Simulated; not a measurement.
# Single-point calculation, with input and output: TlBr

TlBr (2 atoms in the cell), computed with DFT PBE, scalar-relativistic, plane waves, PAW, no spin polarisation.

Figures and captions count atoms from 1; the log counts them from 0 in places.

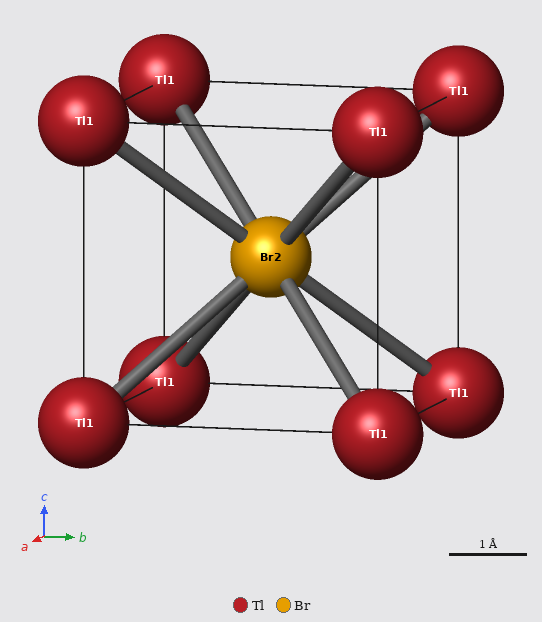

Fig. 1: The structure (ball-and-stick view of the cell of the calculation, seen slightly off an axis; atoms are numbered from 1 in the order of the input). An atom can appear more than once, as a periodic image. Near neighbours in the periodic cell (some may lie outside the picture): Tl has 8 Br at 3.45 Å; Br has 8 Tl at 3.45 Å.

Input:
```yaml
crystal:
  lattice:
    - [3.9831895563, 0.0, 0.0]
    - [0.0, 3.9831895563, 0.0]
    - [0.0, 0.0, 3.9831895563]
  atoms:
    - { symbol: Tl, position: [0.0, 0.0, 0.0] }
    - { symbol: Br, position: [0.5, 0.5, 0.5] }
basis:
  ecutwfc: 420
  ecutrho_ratio: 4
kpoints:
  mp_grid: { grid: [8, 8, 8] }
hamiltonian:
  xc: pbe
scf:
  occupations: { method: gaussian, width: 0.05 }
output:
  forces: true
  stress: true
  eigenvalues: true
```

Launched with:
```bash
dft run input.yaml --threads 2 --pin off --max-ram 2662MiB --backend cpu --events-out ev --progress --plain --runs-dir out
```

Log:
```
Engine: dft, aarch64-unknown-linux-gnu
Pseudopotentials: kind: paw
Pseudopotential: Tl, paw, valence charge 13, recommended cutoff 420 eV (normal), Tl.paw
Pseudopotential: Br, paw, valence charge 7, recommended cutoff 420 eV (normal), Br.paw
Functional definition: PBE
  parameter kappa = 0.804
  parameter beta = 0.06672455060314922
  exchange = pbe_x(kappa = kappa, mu = beta*pi^2/3)
  correlation = pbe_c(beta = beta)
Crystal: 2 atoms, lattice volume = 63.196 Å³
Basis set: ecut = 420 eV, 1237 PW (Γ), exchange–correlation on 54×54×54 points (8 copies of the dense FFT grid, shifted against one another)
Bands: 14, of which v1, the nominal top of the filled ones, is band 10 counted from 1 (9 counted from 0)
Symmetry: 48 space group operations
Space group: Pm-3m (ITA 221), of the structure as read, at distance tolerance 4.0e-5 Å
k-points: 35 of 512
Non-local potential: Tl, projectors of the file, l = 0: 2, l = 1: 2, l = 2: 2, l = 3: 1
Non-local potential: Br, projectors of the file, l = 0: 2, l = 1: 2, l = 2: 2
PAW form: soft (Blöchl's): semilocal exchange-correlation on the pseudo side does not see the compensation charge
PAW one-centre angular grid: Tl, 590 points (default); XC on 64 Gauss nodes
PAW one-centre angular grid: Br, 110 points (default); XC on 64 Gauss nodes
Initial density: superposition of atomic densities (neutral atoms: chi_scale 0, normalization atom), corrected by the library's trained network
Initial wavefunctions: pseudopotential atomic-orbital guess
Functional: x = pbe(κ = 0.804, μ = 0.2195149727645171), c = pbe(β = 0.06672455060314922)
SCF iter   1: F=—  HF=-14228.995897 eV  |F-HF|=—  |Δ(HF+E_count)|=         —  Δρ=5.10e-4  dr2=2.40e-4  ethr=1.77e-3  ⟨swp⟩=6.3  Hψ=2809  notcnv=0
preconditioner: auto → Resta (q_TF=auto, 2.252 Å⁻¹)  ε∞=3.6  [insulator: Δε(μ)=1.856 eV  Ē_g=13.031 eV  σ=0.050 eV  W_gap=1.00  n_scr=18 (ndim 8)  ℏωp=20.9 eV  f_vac=0.000  D(μ)=0.00/eV (n_scr^D=0)  ε∞_Penn≈3.6]
SCF iter   2: F=—  HF=-14228.995224 eV  |F-HF|=—  |Δ(HF+E_count)|=   6.73e-4  Δρ=6.24e-4  dr2=5.27e-4  ethr=1.20e-6  ⟨swp⟩=3.0  Hψ=1397  notcnv=0
SCF iter   3: F=—  HF=-14228.995152 eV  |F-HF|=—  |Δ(HF+E_count)|=   7.16e-5  Δρ=4.48e-4  dr2=2.77e-4  ethr=1.20e-6  ⟨swp⟩=1.0  Hψ=490  notcnv=0
SCF iter   4: F=—  HF=-14228.995097 eV  |F-HF|=—  |Δ(HF+E_count)|=   5.49e-5  Δρ=3.48e-4  dr2=1.59e-4  ethr=1.20e-6  ⟨swp⟩=1.0  Hψ=490  notcnv=0
SCF iter   5: F=—  HF=-14228.995094 eV  |F-HF|=—  |Δ(HF+E_count)|=   2.82e-6  Δρ=1.74e-4  dr2=3.91e-5  ethr=7.96e-7  ⟨swp⟩=1.7  Hψ=655  notcnv=0
SCF iter   6: F=—  HF=-14228.995102 eV  |F-HF|=—  |Δ(HF+E_count)|=   7.34e-6  Δρ=1.10e-4  dr2=1.70e-5  ethr=1.96e-7  ⟨swp⟩=1.2  Hψ=524  notcnv=0
SCF iter   7: F=—  HF=-14228.995103 eV  |F-HF|=—  |Δ(HF+E_count)|=   1.16e-6  Δρ=1.12e-4  dr2=1.72e-5  ethr=8.52e-8  ⟨swp⟩=1.0  Hψ=490  notcnv=0
SCF iter   8: F=—  HF=-14228.995101 eV  |F-HF|=—  |Δ(HF+E_count)|=   1.97e-6  Δρ=8.85e-5  dr2=1.06e-5  ethr=8.52e-8  ⟨swp⟩=1.0  Hψ=490  notcnv=0
SCF iter   9: F=—  HF=-14228.995099 eV  |F-HF|=—  |Δ(HF+E_count)|=   1.88e-6  Δρ=5.71e-5  dr2=4.42e-6  ethr=5.31e-8  ⟨swp⟩=1.0  Hψ=490  notcnv=0
SCF iter  10: F=-14228.995098 eV  HF=-14228.995098 eV  |F-HF|=1.42e-10  |Δ(HF+E_count)|=   1.31e-6  Δρ=1.29e-6  dr2=1.22e-9  ethr=5.00e-10  ⟨swp⟩=3.9  Hψ=2263  notcnv=0
SCF 1 converged in 10 iterations: F = -14228.995098 eV  dr2 = 1.22e-9
  greatest PAW one-centre occupation: 0.967 electrons in one spin orbital (limit 2), on the Tl atom at site 0 (counted from 0), in its partial waves of l = 2
```

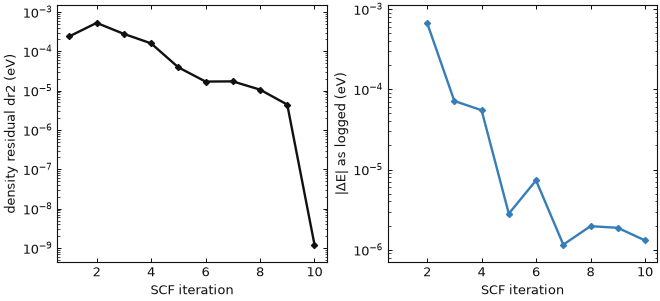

Fig. 2: Convergence of the self-consistent field: density residual dr2 and size of the energy change against the SCF iteration. The residual comes down, with one marked jump up, by a factor of about 2, at step 2.

```
SCF converged after 10 iterations
Free energy (F): -14228.995098 eV
Harris-Foulkes:  -14228.995098 eV  (|F-HF|=1.42e-10)
Internal energy: -14228.995098 eV  (E = F + TS)
E sigma→0 (E₀):  -14228.995098 eV
Fermi energy:    6.053735 eV
--- Per-component energies (eV) ---
  E_band       = -42.065544
  E_kinetic    = 464.694508
  E_local      = -1223.250283  (includes V_loc(G=0)·N_el)
  E_nonlocal   = 388.119693
  E_hartree    = 427.417713
  E_xc         = -495.593720
  E_vxc        = -245.758552  (∫ρ·V_xc dr)
  E_paw        = -12408.539816  (= ΣΔE_a)
  E_vpaw       = -280.706200  (= ΣTr[D̂ρ^β])
  E_aug_tail   = 0.000033  (compensation charges beyond the density's cutoff)
  E_ewald      = -1381.843226
  E_smearing   = -0.000000  (= −TS)
  E_closure    = 0.000000  (closes the sum)
  Σ components = -14228.995098   (vs F -14228.995098, Δ=0.00e0)
--- Forces (eV/Å), atoms counted from 1 ---
  atom   1  Tl    -0.00000000     0.00000000     0.00000000
  atom   2  Br     0.00000000    -0.00000000     0.00000000
  max |Σ_I F_I| component: 1.97e-31 eV/Å
--- Stress (GPa, compression-positive) ---
        1.167321       0.000000       0.000000
        0.000000       1.167321      -0.000000
        0.000000       0.000000       1.167321
  P = ⅓ Tr σ = 1.1673 GPa (11.673 kbar)
--- Band table (eV; the first three rows and the last of 35) ---
  k-point 0: bands = ["-8.6039", "-4.9862", "-4.9862", "-4.8111", "-4.8111", "-4.8111", "0.4836", "3.8246", "3.8246", "3.8246", "12.1368", "12.1368", "12.3404", "12.3404"]
  k-point 1: bands = ["-8.5714", "-4.9847", "-4.9669", "-4.8200", "-4.8200", "-4.8103", "0.3497", "3.8908", "3.8908", "3.9100", "10.8806", "12.1232", "12.1232", "12.2341"]
  k-point 2: bands = ["-8.4904", "-4.9811", "-4.9214", "-4.8412", "-4.8412", "-4.8084", "0.0325", "4.0590", "4.0590", "4.2060", "9.2007", "11.6045", "11.6045", "12.5130"]
  k-point 34: bands = ["-8.0706", "-4.9445", "-4.9445", "-4.9445", "-4.7566", "-4.7566", "2.3764", "3.2089", "3.2089", "3.2089", "7.2724", "7.2724", "7.2724", "17.9156"]
```

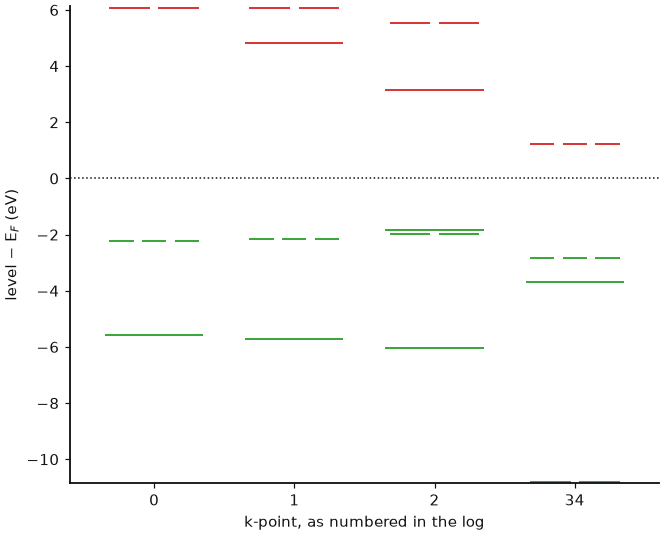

Fig. 3: Kohn–Sham levels near the Fermi level (dotted) at the few k-points that the log prints; levels within 0.02 eV of each other stand side by side. Among these points the highest filled and lowest empty levels are 3.07 eV apart; the gap on the full mesh, 1.86 eV, has an edge at a point that isn't printed.

Key numbers:

```tsv
quantity	value
outcome	converged
space group (tolerance 0.01 Å)	Pm-3m (221)
electrons treated	20
free energy	−14228.9951 eV
Fermi energy	6.054 eV
gap on the k-point mesh	1.86 eV
pressure	1.17 GPa
largest force (length of the vector)	under 0.001 eV/Å
hardware	2 threads of Arm Neoverse V2, 24 GiB of memory available, shared host
wall time	1.1 s (CPU time 2 s)
peak memory	0.31 GiB
```

Notes:

Spin–orbit coupling is left out, which matters for Tl.
